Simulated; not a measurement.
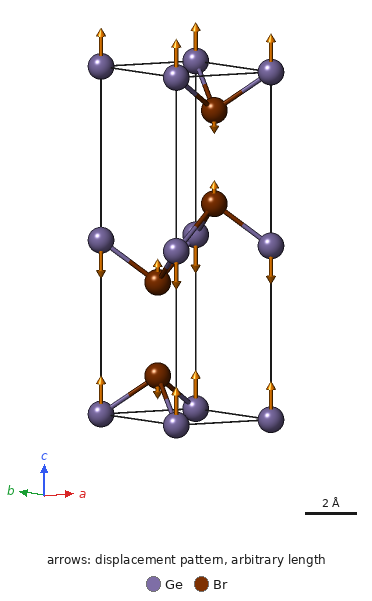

One vibrational mode of a crystal of GeBr2 (a generated structure) at the zone centre. Displacements are drawn as orange arrows; their common scale and sign are arbitrary. A ball-and-stick model of the cell of the calculation, seen from a free direction.

Theory: DFT PBE+D3(BJ), scalar-relativistic, plane waves, PAW.

Input
```yaml
crystal:
  lattice:
    - [3.9891044705, -2.89e-08, 0.0]
    - [-1.9945522102, 3.4546658243, 0.0]
    - [0.0, 0.0, 14.0662073022]
  atoms:
    - { symbol: Ge, position: [0.0, 0.0, 0.0] }
    - { symbol: Ge, position: [0.0, 0.0, 0.5] }
    - { symbol: Br, position: [0.3333333333, 0.6666666667, 0.1157299629] }
    - { symbol: Br, position: [0.6666666667, 0.3333333333, 0.8842700371] }
    - { symbol: Br, position: [0.3333333333, 0.6666666667, 0.3842700371] }
    - { symbol: Br, position: [0.6666666667, 0.3333333333, 0.6157299629] }
basis:
  ecutwfc: 420
kpoints:
  mp_grid: { grid: [12, 12, 2] }
hamiltonian:
  xc: pbe
  dispersion: d3bj
scf:
  occupations: { method: fixed }
output:
  eigenvalues: true
phonons:
  method: dfpt
  dielectric: true
  rigid_motions: translations
  eigenvectors: true
  qmesh: [2, 2, 1]
  temperatures: { t_max: 1000, t_step: 100 }
  qpath:
    path:
      - [[0.0, 0.0, 0.0], [0.5, 0.0, 0.0], [0.33333333, 0.33333333, 0.0], [0.0, 0.0, 0.0], [0.0, 0.0, 0.5], [0.5, 0.0, 0.5], [0.33333333, 0.33333333, 0.5], [0.0, 0.0, 0.5]]
      - [[0.5, 0.0, 0.5], [0.5, 0.0, 0.0]]
      - [[0.33333333, 0.33333333, 0.5], [0.33333333, 0.33333333, 0.0]]
    npoints: 8
```

Command:
```bash
dft run input.yaml --threads 4 --pin off --max-ram 8192MiB --backend cpu --events-out ev --progress --plain --runs-dir out
```

Frequencies are those without the non-analytic (LO–TO) term.

Q: Give the symmetry, activity and frequency of this mode.

A: This is the B₂u mode at 26.4 meV, the highest optical level, silent by symmetry (neither infrared- nor Raman-active). All motion is along c; atoms of one kind move against one another, with no net shift of any sublattice; the kinetic energy is shared as Ge 68 %, Br 32 %.

The PBE+D3(BJ) phonon run behind this took 4.4 min of wall time on 4 threads of Arm Neoverse V1, with a peak memory of 2.7 GiB. The host was shared, so the time is rough. The program was a development build.
